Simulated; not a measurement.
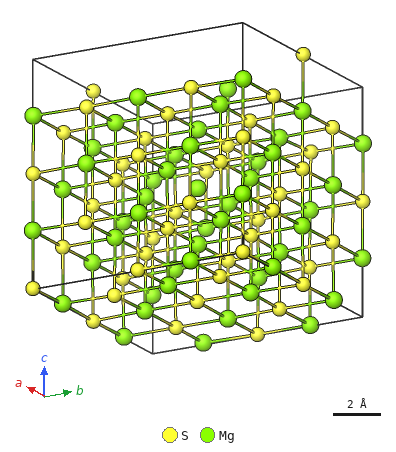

This is the input geometry for a relaxation of a defect cell of composition S₃₁Mg₃₃ (cell charge +3). A ball-and-stick model of the cell of the calculation (origin shifted), seen from a free direction.

The calculation used DFT, PBEsol, PAW, plane waves.

Set-up: plane-wave cutoff 420 eV; k-point mesh 1 × 1 × 1; mesh shifted by (0.25, 0.25, 0.25); collinear spin; atoms relaxed in a fixed cell; force threshold 0.03 eV/Å; at most 80 steps.

```
S Mg
1.0
    10.36396    0.00000    0.00000
     0.00000   10.36396    0.00000
     0.00000    0.00000   10.36396
S Mg
31 33
Direct
  0.24719 0.00055 0.99784
  0.24903 0.99824 0.50013
  0.25278 0.49853 0.00208
  0.74581 0.99696 0.00032
  0.74821 0.99930 0.49875
  0.75136 0.49949 0.99947
  0.74830 0.50065 0.49941
  0.99580 0.25067 0.00057
  0.99689 0.24871 0.50175
  0.00256 0.74791 0.99982
  0.00240 0.74839 0.49973
  0.50095 0.24551 0.99972
  0.49846 0.24955 0.50098
  0.50035 0.74822 0.00202
  0.49934 0.75097 0.50120
  0.99951 0.99909 0.25244
  0.99846 0.99837 0.75030
  0.99935 0.50188 0.24971
  0.00108 0.49977 0.75108
  0.50023 0.99884 0.24895
  0.49772 0.00136 0.74725
  0.50270 0.49955 0.24975
  0.49730 0.49730 0.75002
  0.24839 0.25164 0.25164
  0.25121 0.24911 0.75103
  0.24730 0.75271 0.25038
  0.25230 0.74870 0.74723
  0.74584 0.24653 0.24838
  0.74800 0.25417 0.74787
  0.75201 0.74730 0.25192
  0.74770 0.75202 0.75357
  0.25095 0.49966 0.49503
  0.99647 0.00340 0.99994
  0.00130 0.00189 0.49844
  0.00129 0.50131 0.99742
  0.99671 0.50143 0.49926
  0.49997 0.99912 0.00353
  0.50075 0.99909 0.49990
  0.50024 0.50147 0.00297
  0.50391 0.49787 0.50333
  0.25140 0.24845 0.00251
  0.25049 0.25104 0.49850
  0.25033 0.75157 0.00189
  0.24827 0.74901 0.49989
  0.75511 0.24423 0.00315
  0.74997 0.25356 0.50195
  0.74750 0.74937 0.00133
  0.74755 0.74834 0.50148
  0.24974 0.99699 0.25245
  0.25132 0.99965 0.75082
  0.24822 0.50025 0.25201
  0.24947 0.50099 0.75080
  0.75419 0.00080 0.24988
  0.74980 0.00122 0.75000
  0.74828 0.50249 0.24779
  0.74868 0.49929 0.75172
  0.00195 0.24856 0.25184
  0.00362 0.25025 0.74941
  0.99944 0.74739 0.24802
  0.00026 0.74587 0.74590
  0.49928 0.24772 0.25082
  0.50088 0.25016 0.74959
  0.49958 0.75234 0.24802
  0.50238 0.75035 0.74962
```

> Predict the outcome.

The energy falls by 3.567 eV per cell of the calculation in 10 geometry steps. Largest force component: 2.7 eV/Å at the start, 0.0077 eV/Å at the end. The largest move is that of Mg32, 1.40 Å along [1 −1 −1]. By element the largest moves are Mg 1.40 Å, S 0.23 Å. The lattice vectors keep their values. Some distances before and after: S13–Mg32 3.647 → 2.447 Å, S22–Mg32 3.643 → 2.445 Å, S24–Mg32 3.602 → 2.446 Å, Mg32–Mg44 2.585 → 3.618 Å. New near contacts form, among them: S13–Mg32 (3.65 → 2.45 Å), S22–Mg32 (3.64 → 2.45 Å), S24–Mg32 (3.60 → 2.45 Å). Bond angles that change, for instance: S24–Mg42–S25 179.6° → 153.3°, Mg40–S22–Mg51 89.8° → 115.8°, S18–Mg51–S22 178.9° → 153.8°. Cost: 9.6 s on 1 × NVIDIA GB200 with 8 threads of Arm Neoverse-V2, peak memory 1.9 GiB.

After the run, drawn alike:

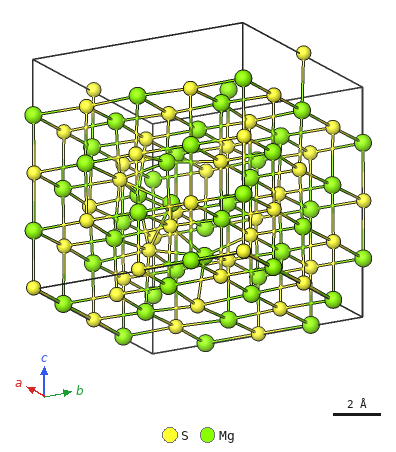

Limits of the set-up: the cell is charged, on a uniform background, and energies carry no finite-size correction.
